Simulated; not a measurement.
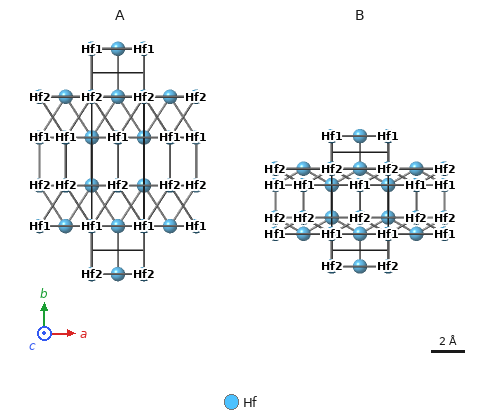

Two geometries of solid Hf (built on the C_69 type) (coarse preliminary run), drawn at one scale. One is the start of a relaxation, the other its converged end. A ball-and-stick model of the conventional cell (4 times the calculation's cell), seen along the c axis. Lengths and directions refer to the drawn axes.

Computed with DFT PBE, scalar-relativistic, plane waves, PAW. (plane-wave cutoff 420 eV; k-point mesh 6 × 6 × 6; occupations gaussian; smearing width 0.1 eV; no spin polarisation; cell and atoms relaxed; force threshold 0.04 eV/Å; at most 70 steps)

Which one is relaxed?

Structure A is the relaxed one. Case: C type (Fmmm, No. 69). The energy falls by 17.296 eV per cell of the calculation in 27 accepted moves (31 points after the start). The largest force component goes from 0.026 to 0.0016 eV/Å. The pressure goes from 99.09 to −0.06 GPa. The line search rejected the trial step at point 15 of the run, counted from 0. The SCF was repeated 3 times at an unchanged geometry on a basis and grid sized afresh for the cell, which shifted the energy by 0.889 eV per cell of the calculation at most. The largest moves relative to the cell, 0.34 Å, are those of Hf1 and Hf2. Hf1 goes along −b. The volume changes by −3.6 %, with a 3.436 → 3.180 Å (−7.4 %), b 5.952 → 10.804 Å (+81.5 %), c 9.369 → 5.376 Å (−42.6 %). Near-neighbour distances that change, for instance: Hf1–Hf1 3.436 → 5.631 Å, Hf1–Hf1 (another image) 4.990 → 3.123 Å, Hf1–Hf2 1.984 → 2.944 Å, Hf1–Hf1 (another image) 3.436 → 3.180 Å. New near contacts form: Hf1–Hf1 (4.99 → 3.12 Å), Hf2–Hf2 (4.99 → 3.12 Å). Among the angles between lasting bonds that change: Hf1–Hf2–Hf1 120.0° → 65.4°, Hf1–Hf2–Hf1 120.0° → 147.3°, Hf1–Hf2–Hf2 150.0° → 122.7°. The space group stays Fmmm (No. 69).

Timing: the PBE cell relaxation behind this (2 atoms in its input) took 2.8 min (wall time) on one thread (processor not recorded). The program was a development build.
